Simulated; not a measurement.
**GaN: geometry relaxation (part 2 of 2)**

The same run, continued: GaN (10 atoms in the cell); DFT, PBEsol, plane waves, PAW, no spin polarisation; cutoff 420 eV, 1×1×1 k-mesh, Gaussian smearing of 0.05 eV. Some settings of this run were made unusual or wrong on purpose.

Geometry of the input (Å; fractional positions):
```
15.4000  0.0000  0.0000
0.0000  9.3000  0.0000
0.0000  0.0000  5.5123
Ga 0.7067  0.5000  0.3333
Ga 0.5000  0.5000  0.3333
Ga 0.6033  0.5000  0.8333
Ga 0.2933  0.5000  0.3333
Ga 0.3967  0.5000  0.8333
N  0.6033  0.5000  0.1667
N  0.7067  0.5000  0.6667
N  0.3967  0.5000  0.1667
N  0.5000  0.5000  0.6667
N  0.2933  0.5000  0.6667
```

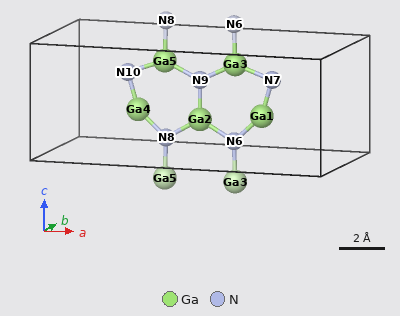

Fig. 1: The geometry at step 3 of the log (ball-and-stick view of the cell of the calculation, with the vacuum cut short, seen slightly off an axis; neighbours outside the cell are drawn fainter; atoms are numbered from 1 in the order of the input).

What the program printed, continued
```
SCF iter   1: F=—  HF=-20604.142743 eV  |F-HF|=—  |Δ(HF+E_count)|=         —  Δρ=1.28e-3  dr2=8.42e-3  ethr=8.92e-6  ⟨swp⟩=2.0  Hψ=210  notcnv=0
preconditioner: auto → Resta (q_TF=auto, 1.907 Å⁻¹)  ε∞=1.8  [insulator: Δε(μ)=1.580 eV  Ē_g=14.317 eV  σ=0.050 eV  W_gap=1.00  n_scr=94 (ndim 8)  ℏωp=12.7 eV  f_vac=0.740  D(μ)=0.00/eV (n_scr^D=0)  ε∞_Penn≈1.8  vacuum switching on, ρ_ref=1.5e-2 e/Å³]
SCF iter   2: F=—  HF=-20604.140889 eV  |F-HF|=—  |Δ(HF+E_count)|=   1.85e-3  Δρ=6.73e-4  dr2=2.52e-3  ethr=8.92e-6  ⟨swp⟩=2.0  Hψ=70  notcnv=0
SCF iter   3: F=—  HF=-20604.140826 eV  |F-HF|=—  |Δ(HF+E_count)|=   6.31e-5  Δρ=5.10e-4  dr2=2.35e-3  ethr=2.80e-6  ⟨swp⟩=2.0  Hψ=100  notcnv=0
SCF iter   4: F=—  HF=-20604.140459 eV  |F-HF|=—  |Δ(HF+E_count)|=   3.67e-4  Δρ=1.49e-4  dr2=1.59e-4  ethr=2.61e-6  ⟨swp⟩=2.0  Hψ=68  notcnv=0
SCF iter   5: F=—  HF=-20604.140646 eV  |F-HF|=—  |Δ(HF+E_count)|=   1.87e-4  Δρ=5.61e-5  dr2=1.80e-5  ethr=1.77e-7  ⟨swp⟩=2.0  Hψ=72  notcnv=0
SCF iter   6: F=—  HF=-20604.140645 eV  |F-HF|=—  |Δ(HF+E_count)|=   8.39e-7  Δρ=1.49e-5  dr2=1.25e-6  ethr=2.00e-8  ⟨swp⟩=2.0  Hψ=68  notcnv=0
SCF iter   7: F=-20604.140645 eV  HF=-20604.140645 eV  |F-HF|=1.20e-7  |Δ(HF+E_count)|=   3.29e-7  Δρ=6.50e-6  dr2=1.69e-7  ethr=1.11e-9  ⟨swp⟩=7.0  Hψ=232  notcnv=0
SCF 5 converged in 7 iterations: F = -20604.140645 eV  dr2 = 1.69e-7
relax step   5: F+E_penalty+E_count = -20604.14064542 eV  Δ(F+E_penalty+E_count) = -1.277e-2 eV  max|allowed force component| = 7.650e-2 eV/Å  Δτ_max = 0.0240 Å  P = +0.036 GPa  Ω = 771.094 Å³  energy of the carried Pulay correction = +8.200e-3 eV  fix = [a, b, alpha, beta, gamma]  reactions: a +0.001, b +0.011 GPa  (7 SCF iters, dr2 threshold 1.00e-6 eV, accepted)
Crystal: 10 atoms, lattice volume = 772.364 Å³
Basis set: ecut = 420 eV, 15063 PW (Γ), exchange–correlation on 216×128×80 points (8 copies of the dense FFT grid, shifted against one another)
iter 1 solved again at ethr=7.74e-7 eV; its pass at ethr=3.10e-3 eV (dr2=6.97e-4 eV) is discarded
SCF iter   1: F=—  HF=-20604.140791 eV  |F-HF|=—  |Δ(HF+E_count)|=         —  Δρ=3.37e-4  dr2=7.34e-4  ethr=7.74e-7  ⟨swp⟩=2.0  Hψ=218  notcnv=0
preconditioner: auto → Resta (q_TF=auto, 1.907 Å⁻¹)  ε∞=1.8  [insulator: Δε(μ)=1.575 eV  Ē_g=14.316 eV  σ=0.050 eV  W_gap=1.00  n_scr=94 (ndim 8)  ℏωp=12.7 eV  f_vac=0.740  D(μ)=0.00/eV (n_scr^D=0)  ε∞_Penn≈1.8  vacuum switching on, ρ_ref=1.5e-2 e/Å³]
SCF iter   2: F=—  HF=-20604.140633 eV  |F-HF|=—  |Δ(HF+E_count)|=   1.58e-4  Δρ=1.87e-4  dr2=2.22e-4  ethr=7.74e-7  ⟨swp⟩=2.0  Hψ=73  notcnv=0
SCF iter   3: F=—  HF=-20604.140829 eV  |F-HF|=—  |Δ(HF+E_count)|=   1.96e-4  Δρ=1.44e-4  dr2=2.08e-4  ethr=2.47e-7  ⟨swp⟩=2.0  Hψ=97  notcnv=0
SCF iter   4: F=—  HF=-20604.140800 eV  |F-HF|=—  |Δ(HF+E_count)|=   2.90e-5  Δρ=4.26e-5  dr2=1.40e-5  ethr=2.31e-7  ⟨swp⟩=2.0  Hψ=65  notcnv=0
SCF iter   5: F=—  HF=-20604.140798 eV  |F-HF|=—  |Δ(HF+E_count)|=   1.34e-6  Δρ=1.32e-5  dr2=8.24e-7  ethr=1.55e-8  ⟨swp⟩=2.0  Hψ=68  notcnv=0
SCF iter   6: F=-20604.140799 eV  HF=-20604.140799 eV  |F-HF|=4.55e-8  |Δ(HF+E_count)|=   2.67e-7  Δρ=4.70e-6  dr2=1.62e-7  ethr=4.06e-10  ⟨swp⟩=7.0  Hψ=239  notcnv=0
SCF 6 converged in 6 iterations: F = -20604.140799 eV  dr2 = 1.62e-7
relax step   6: F+E_penalty+E_count = -20604.14079869 eV  Δ(F+E_penalty+E_count) = -1.533e-4 eV  max|allowed force component| = 1.559e-2 eV/Å  Δτ_max = 0.0073 Å  P = +0.016 GPa  Ω = 772.364 Å³  energy of the carried Pulay correction = +7.627e-3 eV  fix = [a, b, alpha, beta, gamma]  reactions: a +0.033, b +0.011 GPa  (6 SCF iters, dr2 threshold 3.66e-7 eV, accepted)
Initial wavefunctions: pseudopotential atomic-orbital guess (no wavefunctions were taken with the density)
iter 1 solved again at ethr=1.46e-7 eV; its pass at ethr=3.10e-3 eV (dr2=1.31e-4 eV) is discarded
SCF iter   1: F=—  HF=-20604.134046 eV  |F-HF|=—  |Δ(HF+E_count)|=         —  Δρ=6.45e-5  dr2=4.12e-6  ethr=1.46e-7  ⟨swp⟩=4.0  Hψ=409  notcnv=0
preconditioner: auto → Resta (q_TF=auto, 1.907 Å⁻¹)  ε∞=1.8  [insulator: Δε(μ)=1.577 eV  Ē_g=14.317 eV  σ=0.050 eV  W_gap=1.00  n_scr=94 (ndim 8)  ℏωp=12.7 eV  f_vac=0.740  D(μ)=0.00/eV (n_scr^D=0)  ε∞_Penn≈1.8  vacuum switching on, ρ_ref=1.5e-2 e/Å³]
SCF iter   2: F=—  HF=-20604.134266 eV  |F-HF|=—  |Δ(HF+E_count)|=   2.20e-4  Δρ=3.37e-5  dr2=1.79e-6  ethr=4.58e-9  ⟨swp⟩=2.0  Hψ=98  notcnv=0
SCF iter   3: F=—  HF=-20604.134269 eV  |F-HF|=—  |Δ(HF+E_count)|=   3.13e-6  Δρ=1.55e-5  dr2=8.82e-7  ethr=1.99e-9  ⟨swp⟩=3.0  Hψ=100  notcnv=0
SCF iter   4: F=—  HF=-20604.134270 eV  |F-HF|=—  |Δ(HF+E_count)|=   5.39e-7  Δρ=6.38e-6  dr2=4.76e-7  ethr=9.80e-10  ⟨swp⟩=2.0  Hψ=73  notcnv=0
SCF iter   5: F=—  HF=-20604.134270 eV  |F-HF|=—  |Δ(HF+E_count)|=   7.06e-8  Δρ=9.07e-7  dr2=2.66e-9  ethr=5.28e-10  ⟨swp⟩=2.0  Hψ=65  notcnv=0
SCF iter   6: F=—  HF=-20604.134270 eV  |F-HF|=—  |Δ(HF+E_count)|=   1.39e-9  Δρ=4.49e-7  dr2=8.98e-10  ethr=2.96e-12  ⟨swp⟩=2.0  Hψ=99  notcnv=0
SCF iter   7: F=—  HF=-20604.134270 eV  |F-HF|=—  |Δ(HF+E_count)|=  3.60e-10  Δρ=1.30e-7  dr2=8.60e-11  ethr=1.00e-12  ⟨swp⟩=3.0  Hψ=100  notcnv=0
SCF iter   8: F=-20604.134270 eV  HF=-20604.134270 eV  |F-HF|=3.64e-12  |Δ(HF+E_count)|=  7.28e-11  Δρ=5.44e-8  dr2=9.68e-12  ethr=1.00e-12  ⟨swp⟩=6.0  Hψ=211  notcnv=0
SCF 7 converged in 8 iterations: F = -20604.134270 eV  dr2 = 9.68e-12
relax step   7: F+E_penalty+E_count = -20604.13426966 eV  Δ(F+E_penalty+E_count) = +6.529e-3 eV  max|allowed force component| = 1.390e-2 eV/Å  Δτ_max = 0.0000 Å  P = +0.003 GPa  Ω = 772.364 Å³  fix = [a, b, alpha, beta, gamma]  reactions: a +0.018, b +0.013 GPa  stress off target by 2.19e-2 GPa on what of the cell is left free  SCF on the basis re-selected at this cell (its energy is not comparable with the rows above)  (8 SCF iters)
basis re-selected at this cell: Δ(F+E_penalty+E_count) = +6.529e-3 eV, ΔP = -0.012 GPa vs the last step (what re-selecting the basis moved, of the pressure what is left beyond the Pulay correction that the steps carried, after the strain that the cell walked since its last selection, with what the two solves' SCF thresholds leave and, on support functions, any second-order correction that the steps lacked; it is no measure of the basis error at this ecutwfc). This SCF's stress stands 2.19e-2 GPa from its target on what of the cell is left free (relax.cell.stress_tol is 3.00e-2 GPa) and its largest allowed force component is 1.39e-2 eV/Å (relax.f_tol is 2.00e-2 eV/Å): within both
SCF converged after 8 iterations
Free energy (F): -20604.134270 eV
Harris-Foulkes:  -20604.134270 eV  (|F-HF|=3.64e-12)
Internal energy: -20604.134270 eV  (E = F + TS)
E sigma→0 (E₀):  -20604.134270 eV
Fermi energy:    -2.539606 eV
--- Per-component energies (eV) ---
  E_band       = -1212.336778
  E_kinetic    = 1213.824102
  E_local      = -34405.593432  (includes V_loc(G=0)·N_el)
  E_nonlocal   = 2363.905067
  E_hartree    = 16211.756332
  E_xc         = -632.218908
  E_vxc        = -659.265653  (∫ρ·V_xc dr)
  E_paw        = -10357.946873  (= ΣΔE_a)
  E_vpaw       = -2148.719126  (= ΣTr[D̂ρ^β])
  E_aug_tail   = -0.000222  (compensation charges beyond the density's cutoff)
  E_ewald      = 4997.684281
  E_core_change = 4.455383  (= ΣΔE_core)
  E_smearing   = -0.000000  (= −TS)
  E_closure    = -0.000000  (closes the sum)
  Σ components = -20604.134270   (vs F -20604.134270, Δ=0.00e0)
--- Forces (eV/Å), atoms counted from 1 ---
  atom   1  Ga     0.00590743     0.00000000     0.00587368
  atom   2  Ga     0.00000000    -0.00000000    -0.01390132
  atom   3  Ga     0.01044099     0.00000000     0.00310140
  atom   4  Ga    -0.00590743     0.00000000     0.00587368
  atom   5  Ga    -0.01044099     0.00000000     0.00310140
  atom   6  N     -0.01330716     0.00000000     0.00383207
  atom   7  N      0.00802984    -0.00000000    -0.00428641
  atom   8  N      0.01330716     0.00000000     0.00383207
  atom   9  N      0.00000000    -0.00000000    -0.00313995
  atom  10  N     -0.00802984    -0.00000000    -0.00428641
  max |Σ_I F_I| component: 2.02e-7 eV/Å
--- Stress (GPa, compression-positive) ---
        0.018405       0.000000       0.000000
        0.000000       0.013454      -0.000000
        0.000000      -0.000000      -0.021884
  P = ⅓ Tr σ = 0.0033 GPa (0.033 kbar)
--- Band table (eV) ---
  k-point 0: bands = ["-19.4323", "-19.2098", "-18.5227", "-18.3918", "-18.3115", "-17.6255", "-17.6113", "-17.5436", "-17.5402", "-17.5151", "-17.4480", "-17.4171", "-17.3812", "-17.3380", "-17.3242", "-17.3220", "-17.2428", "-17.2346", "-17.1030", "-17.0144", "-16.9361", "-16.9347", "-16.8985", "-16.8977", "-16.8677", "-16.2066", "-15.6479", "-15.0028", "-14.8778", "-14.8366", "-9.7581", "-8.9969", "-8.7607", "-8.0266", "-6.7609", "-6.4743", "-6.2175", "-5.4787", "-5.4243", "-5.2928", "-4.3603", "-4.1084", "-4.0446", "-3.5010", "-3.3280", "-1.7512", "-0.7253", "0.1547", "1.1567", "1.4760", "1.5407", "1.5688", "1.6033", "1.6081", "1.8331"]
--- Relaxed structure (6 steps of the walk, 6 accepted, 1 SCFs on fresh bases) ---
  F+E_penalty+E_count = -20604.13426966 eV   max|allowed force component| = 1.390e-2 eV/Å   (the final SCF, on the basis selected at the relaxed cell)
  cell:  # Å, volume = 772.3644 Å³
    - [15.4, 0.0, 0.0]
    - [0.0, 9.3, 0.0]
    - [0.0, 0.0, 5.392853226078156]
  atoms:
    - { symbol: Ga, position: [0.6896182756254093, 0.5, 0.37650007085339277] }
    - { symbol: Ga, position: [0.5000000000000001, 0.5, 0.3145900642936675] }
    - { symbol: Ga, position: [0.6102324857192818, 0.5, 0.8062546207870007] }
    - { symbol: Ga, position: [0.31038172437459083, 0.5, 0.37650007085339277] }
    - { symbol: Ga, position: [0.3897675142807183, 0.5, 0.8062546207870007] }
    - { symbol: N, position: [0.6056632742772889, 0.5, 0.14820867070689872] }
    - { symbol: N, position: [0.724168773124886, 0.5, 0.6845455683601862] }
    - { symbol: N, position: [0.3943367257227112, 0.5, 0.14820867070689872] }
    - { symbol: N, position: [0.5000000000000001, 0.5, 0.6543920742913768] }
    - { symbol: N, position: [0.2758312268751142, 0.5, 0.6845455683601862] }
```

Trajectory as extended XYZ (Å, eV, eV/Å), 7 frames, from step=1 to step=7
```
10
Lattice="15.4000 0.0000 0.0000 0.0000 9.3000 0.0000 0.0000 0.0000 5.5123" Properties=species:S:1:pos:R:3:forces:R:3 step=1 energy=-20602.25254 pressure_GPa=-0.65
Ga   10.8825    4.6500    1.8374   -1.4205   0.0000   2.4825
Ga    7.7000    4.6500    1.8374    0.0000   0.0000   1.0084
Ga    9.2913    4.6500    4.5936    0.6261   0.0000  -0.7341
Ga    4.5175    4.6500    1.8374    1.4205   0.0000   2.4825
Ga    6.1087    4.6500    4.5936   -0.6261   0.0000  -0.7341
N     9.2913    4.6500    0.9187    0.4746   0.0000  -0.8568
N    10.8825    4.6500    3.6749    1.2352   0.0000  -1.0531
N     6.1087    4.6500    0.9187   -0.4746   0.0000  -0.8568
N     7.7000    4.6500    3.6749    0.0000   0.0000  -0.6857
N     4.5175    4.6500    3.6749   -1.2352   0.0000  -1.0531
10
Lattice="15.4000 0.0000 0.0000 0.0000 9.3000 0.0000 0.0000 0.0000 5.4167" Properties=species:S:1:pos:R:3:forces:R:3 step=2 energy=-20603.47648 pressure_GPa=-0.46
Ga   10.8013    4.6500    1.9066   -1.3830   0.0000   1.6576
Ga    7.7000    4.6500    1.7517    0.0000   0.0000   0.5547
Ga    9.3457    4.6500    4.4345    0.1569   0.0000  -0.8453
Ga    4.5987    4.6500    1.9066    1.3830   0.0000   1.6576
Ga    6.0543    4.6500    4.4345   -0.1569   0.0000  -0.8453
N     9.2977    4.6500    0.8479    1.0023   0.0000  -0.1953
N    11.0371    4.6500    3.6939    0.7024   0.0000  -0.9083
N     6.1023    4.6500    0.8479   -1.0023   0.0000  -0.1953
N     7.7000    4.6500    3.5659    0.0000   0.0000   0.0280
N     4.3629    4.6500    3.6939   -0.7024   0.0000  -0.9083
10
Lattice="15.4000 0.0000 0.0000 0.0000 9.3000 0.0000 0.0000 0.0000 5.3802" Properties=species:S:1:pos:R:3:forces:R:3 step=3 energy=-20604.11053 pressure_GPa=-0.08
Ga   10.6515    4.6500    2.0154   -0.2406   0.0000   0.1136
Ga    7.7000    4.6500    1.7100    0.0000   0.0000  -0.5661
Ga    9.3809    4.6500    4.3222    0.2854   0.0000   0.2722
Ga    4.7485    4.6500    2.0154    0.2406   0.0000   0.1136
Ga    6.0191    4.6500    4.3222   -0.2854   0.0000   0.2722
N     9.3241    4.6500    0.7923    0.1427   0.0000   0.2337
N    11.1456    4.6500    3.7047   -0.0154   0.0000  -0.3799
N     6.0759    4.6500    0.7923   -0.1427   0.0000   0.2337
N     7.7000    4.6500    3.5218    0.0000   0.0000   0.0868
N     4.2544    4.6500    3.7047    0.0154   0.0000  -0.3799
10
Lattice="15.4000 0.0000 0.0000 0.0000 9.3000 0.0000 0.0000 0.0000 5.3646" Properties=species:S:1:pos:R:3:forces:R:3 step=4 energy=-20604.12787 pressure_GPa=0.05
Ga   10.6264    4.6500    2.0169   -0.0301   0.0000  -0.0748
Ga    7.7000    4.6500    1.6840    0.0000   0.0000   0.2579
Ga    9.4252    4.6500    4.3246   -0.4125   0.0000  -0.1007
Ga    4.7736    4.6500    2.0169    0.0301   0.0000  -0.0748
Ga    5.9748    4.6500    4.3246    0.4125   0.0000  -0.1007
N     9.3226    4.6500    0.7956    0.2563   0.0000   0.0661
N    11.1744    4.6500    3.6713    0.0438   0.0000   0.0136
N     6.0774    4.6500    0.7956   -0.2563   0.0000   0.0661
N     7.7000    4.6500    3.5224    0.0000   0.0000  -0.0664
N     4.2256    4.6500    3.6713   -0.0438   0.0000   0.0136
10
Lattice="15.4000 0.0000 0.0000 0.0000 9.3000 0.0000 0.0000 0.0000 5.3840" Properties=species:S:1:pos:R:3:forces:R:3 step=5 energy=-20604.14064 pressure_GPa=0.04
Ga   10.6267    4.6500    2.0239   -0.0286   0.0000  -0.0304
Ga    7.7000    4.6500    1.6971    0.0000   0.0000  -0.0559
Ga    9.4012    4.6500    4.3400   -0.0162   0.0000   0.0122
Ga    4.7733    4.6500    2.0239    0.0286   0.0000  -0.0304
Ga    5.9988    4.6500    4.3400    0.0162   0.0000   0.0122
N     9.3276    4.6500    0.8006   -0.0039   0.0000  -0.0428
N    11.1559    4.6500    3.6834    0.0237   0.0000   0.0765
N     6.0724    4.6500    0.8006    0.0039   0.0000  -0.0428
N     7.7000    4.6500    3.5270    0.0000   0.0000   0.0250
N     4.2441    4.6500    3.6834   -0.0237   0.0000   0.0765
10
Lattice="15.4000 0.0000 0.0000 0.0000 9.3000 0.0000 0.0000 0.0000 5.3929" Properties=species:S:1:pos:R:3:forces:R:3 step=6 energy=-20604.14080 pressure_GPa=0.02
Ga   10.6201    4.6500    2.0304    0.0058   0.0000   0.0059
Ga    7.7000    4.6500    1.6965    0.0000   0.0000  -0.0156
Ga    9.3976    4.6500    4.3480    0.0107   0.0000   0.0014
Ga    4.7799    4.6500    2.0304   -0.0058   0.0000   0.0059
Ga    6.0024    4.6500    4.3480   -0.0107   0.0000   0.0014
N     9.3272    4.6500    0.7993   -0.0132   0.0000   0.0058
N    11.1522    4.6500    3.6917    0.0079   0.0000  -0.0046
N     6.0728    4.6500    0.7993    0.0132   0.0000   0.0058
N     7.7000    4.6500    3.5290    0.0000   0.0000  -0.0015
N     4.2478    4.6500    3.6917   -0.0079   0.0000  -0.0046
10
Lattice="15.4000 0.0000 0.0000 0.0000 9.3000 0.0000 0.0000 0.0000 5.3929" Properties=species:S:1:pos:R:3:forces:R:3 step=7 energy=-20604.13427 pressure_GPa=0.00
Ga   10.6201    4.6500    2.0304    0.0059   0.0000   0.0059
Ga    7.7000    4.6500    1.6965    0.0000   0.0000  -0.0139
Ga    9.3976    4.6500    4.3480    0.0104   0.0000   0.0031
Ga    4.7799    4.6500    2.0304   -0.0059   0.0000   0.0059
Ga    6.0024    4.6500    4.3480   -0.0104   0.0000   0.0031
N     9.3272    4.6500    0.7993   -0.0133   0.0000   0.0038
N    11.1522    4.6500    3.6917    0.0080   0.0000  -0.0043
N     6.0728    4.6500    0.7993    0.0133   0.0000   0.0038
N     7.7000    4.6500    3.5290    0.0000   0.0000  -0.0031
N     4.2478    4.6500    3.6917   -0.0080   0.0000  -0.0043
```

What the run reported

```csv
quantity,value
outcome,converged
electrons treated,90
free energy,−20604.1343 eV
Fermi energy,−2.540 eV
gap on the k-point mesh,1.58 eV
final volume,772.36 Å³
largest force (length of the vector) at the end,0.014 eV/Å
hardware,"4 threads of Intel Xeon @ 2.50GHz (Skylake/Cascade Lake), 32 GiB of memory available, shared host"
wall time,13 s (CPU time 43 s)
peak memory,0.69 GiB
```

Diagnosis

The input was spoiled on purpose: one k-point for a small cell (`kpoints.mp_grid.grid`). One point cannot sample the zone of a small cell. The program still converged; that alone doesn't make its numbers results for the intended system. The mesh needn't hold the band edges, so the true gap of this method can differ.
